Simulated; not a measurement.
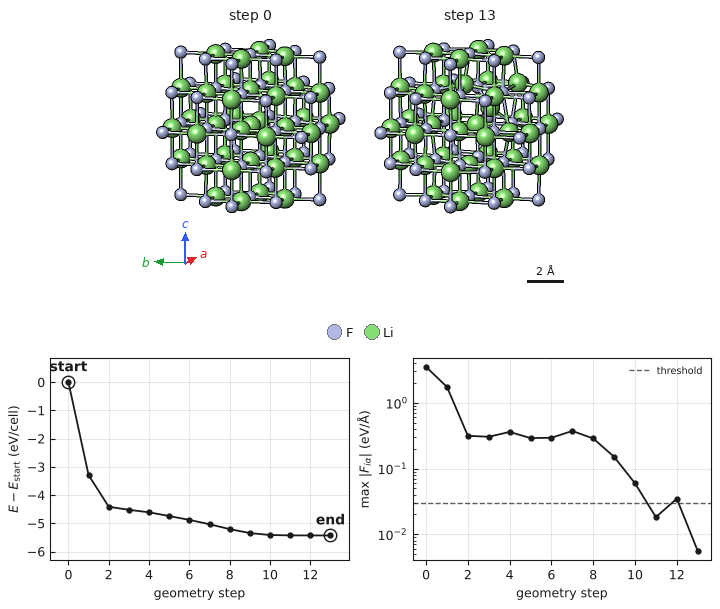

First and last geometry of a relaxation of a defect cell of composition F31Li33 (cell charge +3), with the history of the run. A ball-and-stick model of the atoms within 5.8 Å of the atom that moves most (axes of the cell of the calculation (origin shifted)), seen from a free direction.

Theory: DFT, PBEsol, PAW, plane waves. (plane-wave cutoff 420 eV; k-point mesh 1 × 1 × 1; mesh shifted by (0.25, 0.25, 0.25); collinear spin; atoms relaxed in a fixed cell; force threshold 0.03 eV/Å; at most 80 steps)

Q: Read the history and describe the run.

A: It converged. The largest move is that of a Li atom, 1.61 Å along [1 −1 1]. Largest moves by element: Li 1.61 Å, F 0.15 Å. The cell stays as it was. Among the contacts that change: Li–Li 2.030 → 3.419 Å, Li–Li 3.456 → 2.175 Å, F–Li 2.826 → 1.705 Å, Li–Li 2.842 → 2.502 Å. New near contacts form, among them: F–Li (2.81 → 1.70 Å), F–Li (2.82 → 1.71 Å), F–Li (2.83 → 1.71 Å). Among the angles between lasting bonds that change: F–Li–F 178.5° → 152.5°, F–Li–F 178.7° → 153.4°, F–Li–F 177.4° → 152.9°. The energy falls by 5.428 eV per cell of the calculation in 13 geometry steps. The largest force component goes from 3.5 to 0.0056 eV/Å.

| step | E − E(0), meV/atom | largest force component, eV/Å |
| --- | --- | --- |
| 0 | 0.00 | 3.5132 |
| 1 | -51.42 | 1.7458 |
| 2 | -68.93 | 0.3148 |
| 3 | -70.62 | 0.3041 |
| 4 | -72.00 | 0.3605 |
| 5 | -74.08 | 0.2905 |
| 6 | -76.20 | 0.2936 |
| 7 | -78.61 | 0.3728 |
| 8 | -81.32 | 0.2867 |
| 9 | -83.49 | 0.1506 |
| 10 | -84.58 | 0.0596 |
| 11 | -84.77 | 0.0182 |
| 12 | -84.80 | 0.0348 |
| 13 | -84.82 | 0.0056 |

Limits of the set-up: the periodic images lie only 8.0 Å apart, so the values are limited by the cell's size; the cell is charged, on a uniform background, and energies carry no finite-size correction.

Run time: the PBEsol relaxation behind this (64 atoms in its input) took 3.1 min of wall time on 7 threads of Arm Neoverse V2. Command: `dft run in.yaml --threads 7 --pin off --max-ram 13300MiB --runs-dir r --events-out ev --progress --plain`. The host was shared, so the time is rough. The program was a development build.
